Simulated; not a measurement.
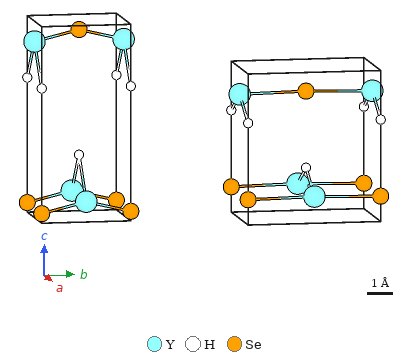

Two geometries of a crystal of YHSe (built on the AlClO-59 type type), drawn at one scale. One is the start of a relaxation, the other its converged end. A ball-and-stick model of the cell of the calculation, seen slightly off an axis.

These are results of an electronic-structure code, DFT, PBEsol, plane waves, PAW, not measurements. (plane-wave cutoff 420 eV; k-point mesh 6 × 6 × 4; occupations fermi dirac; smearing width 0.03 eV; no spin polarisation; cell and atoms relaxed; force threshold 0.01 eV/Å; at most 120 steps)

> Which geometry has the lower energy?

The right one is the relaxed one. The largest moves relative to the cell, 0.75 Å, are those of Se atoms. Largest moves by element: Se 0.75 Å, Y 0.46 Å, H 0.07 Å. The volume changes by +33.3 %, with a 3.253 → 3.791 Å (+16.5 %), b 3.748 → 5.576 Å (+48.8 %), c 8.207 → 6.308 Å (−23.1 %). Some distances before and after: Se–Se 2.606 → 3.980 Å, Y–Y 3.008 → 4.043 Å, Se–Y 1.927 → 2.789 Å, Se–Y 2.051 → 2.884 Å. Bond angles that change, for instance: Y–H–Y 86.5° → 127.5°, H–Y–H 86.5° → 127.5°, Se–Y–Se 152.9° → 177.6°. The space group stays Pmmn (No. 59). After 21 accepted moves (24 points after the start) the energy has fallen by 6821 meV per atom. Largest force component: 27 eV/Å at the start, 0.0023 eV/Å at the end. Pressure: 157.43 GPa at the start and 0.01 GPa at the end. The line search rejected the trial step at point 14 of the run, counted from 0. At 2 points the geometry stayed and the basis and grid were re-selected for the new cell (energy shift of 74.3 meV per atom at most each time). The run took 2.2 min on 2 threads of Arm Neoverse V1, with other jobs on the host, peak memory 0.51 GiB.

Limits of the set-up: layers or molecules are held without a dispersion correction, so any spacing between them is unreliable.
